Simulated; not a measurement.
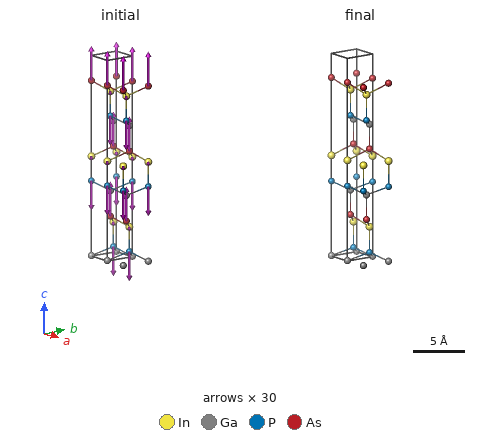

The structure of crystalline InGaAsP (a generated structure, set up in R3m) (coarse preliminary run) before (left) and after (right) a relaxation, at one scale. The purple arrows give the displacements (the part carried along by the change of the cell is left out), 30 times their true length.

Style: ball-and-stick. Shown: the conventional cell (3 times the calculation's cell), repeated 2 × 1 × 1 with one cell outlined, slightly off an axis. Lengths and directions refer to the drawn axes.

The calculation used an electronic-structure code, DFT PBEsol, scalar-relativistic, plane waves, PAW.

Input
```yaml
crystal:
  lattice:
    - [2.0292762768, 1.1716032047, 6.6268082153]
    - [-2.0292762768, 1.1716032047, 6.6268082153]
    - [0.0, -2.3432064093, 6.6268082153]
  atoms:
    - { symbol: In, position: [0.49750896, 0.49750896, 0.49750896] }
    - { symbol: Ga, position: [0.0024443, 0.0024443, 0.0024443] }
    - { symbol: P, position: [0.37498022, 0.37498022, 0.37498022] }
    - { symbol: As, position: [0.87506653, 0.87506653, 0.87506653] }
basis:
  ecutwfc: 420
kpoints:
  mp_grid: { grid: [6, 6, 6] }
hamiltonian:
  xc: pbesol
scf:
  occupations: { method: gaussian, width: 0.1 }
output:
  forces: true
  stress: true
  eigenvalues: true
relax:
  adjacent_minimum: "off"
  f_tol: 0.05
  max_steps: 80
  cell: { stress_tol: 0.5 }
```

Run as
```bash
dft run input.yaml --threads 2 --pin off --max-ram 6144MiB --backend cpu --events-out ev --progress --plain --runs-dir out
```

What changed between the two?

Answer. The largest move relative to the cell is that of As4, 0.11 Å along +c. By element the largest moves are As 0.11 Å, P 0.10 Å, In 0.01 Å. Ga stays in place. The volume changes by +2.0 %, with a = b 4.059 → 4.078 Å (+0.5 %), c 19.880 → 20.088 Å (+1.0 %). Some distances before and after: In1–P3 2.436 → 2.545 Å, Ga2–As4 2.532 → 2.444 Å, In1–As4 2.503 → 2.565 Å, Ga2–P3 2.469 → 2.453 Å. Among the angles between lasting bonds that change: In1–As4–In1 108.4° → 105.3°, As4–In1–As4 108.4° → 105.3°, P3–In1–As4 110.6° → 113.4°. The space group stays R3m (No. 160). After 2 accepted moves (3 points after the start) the energy has fallen by 0.157 eV per cell of the calculation. The largest force component goes from 1.4 to 0.027 eV/Å. The pressure goes from 2.26 to −0.16 GPa. The SCF was repeated once at an unchanged geometry on a basis and grid sized afresh for the cell, which shifted the energy by 0.4 meV per cell of the calculation at most. The run took 21 s on 2 threads of Intel(R) Xeon(R) Platinum 8259CL CPU @ 2.50GHz (Skylake/Cascade Lake), with other jobs on the host, peak memory 0.47 GiB.
